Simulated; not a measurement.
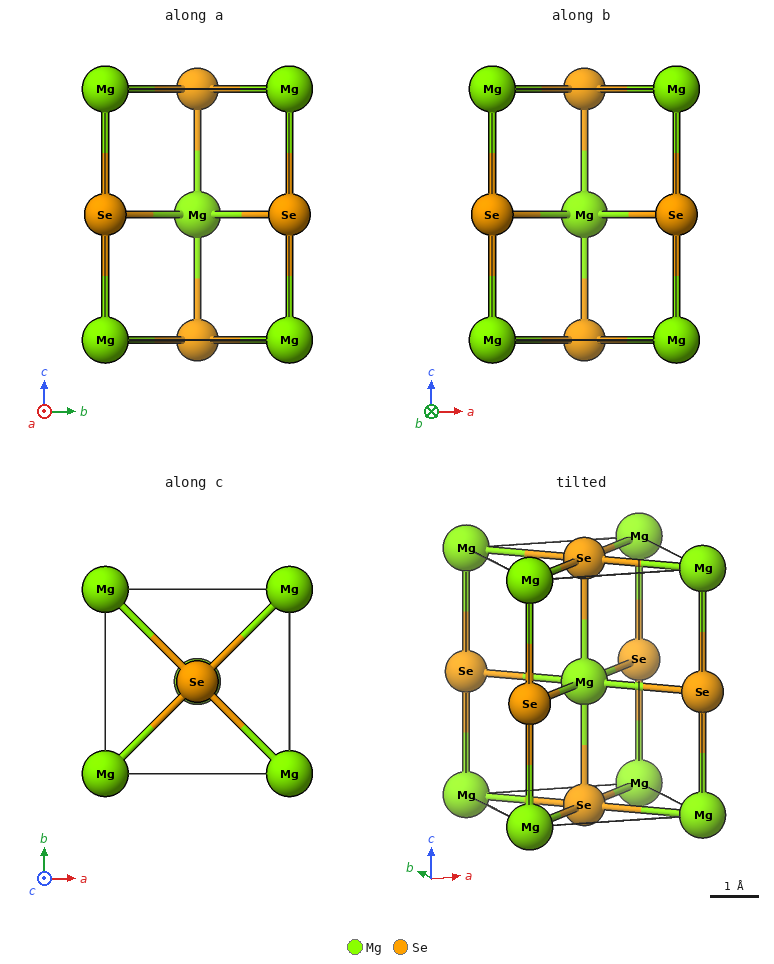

An orthographic ball-and-stick view of the structure, along the a axis, along the b axis, along the c axis and slightly off an axis. One conventional unit cell is framed, with atoms on its boundary repeated.

Lattice parameters: a = 3.870 Å, b = 3.870 Å, c = 5.275 Å, α = 90.00°, β = 90.00°, γ = 90.00°. Put a along x and b in the xy plane.

Record the structure as a POSCAR file.

Answer.
```
Mg Se
1.0
     3.870    0.000    0.000
     0.000    3.870    0.000
     0.000    0.000    5.275
Mg Se
2 2
Direct
  0.0000 0.0000 0.0000
  0.5000 0.5000 0.5000
  0.0000 0.0000 0.5000
  0.5000 0.5000 0.0000
```

The cell started as a structure type filled with these elements by a generator (whether the compound takes this form wasn't checked). The cell was then strained or its atoms displaced on purpose. It was the input of a calculation with the program.

At this level of theory the cell isn't at rest (compressed, at 4 GPa), so its distances can differ from those at equilibrium, the more so the softer the solid.

Time and hardware: the PBE single point behind this (2 atoms in its input) took 0.84 s of wall time on 4 threads (processor not recorded). The program was a development build.
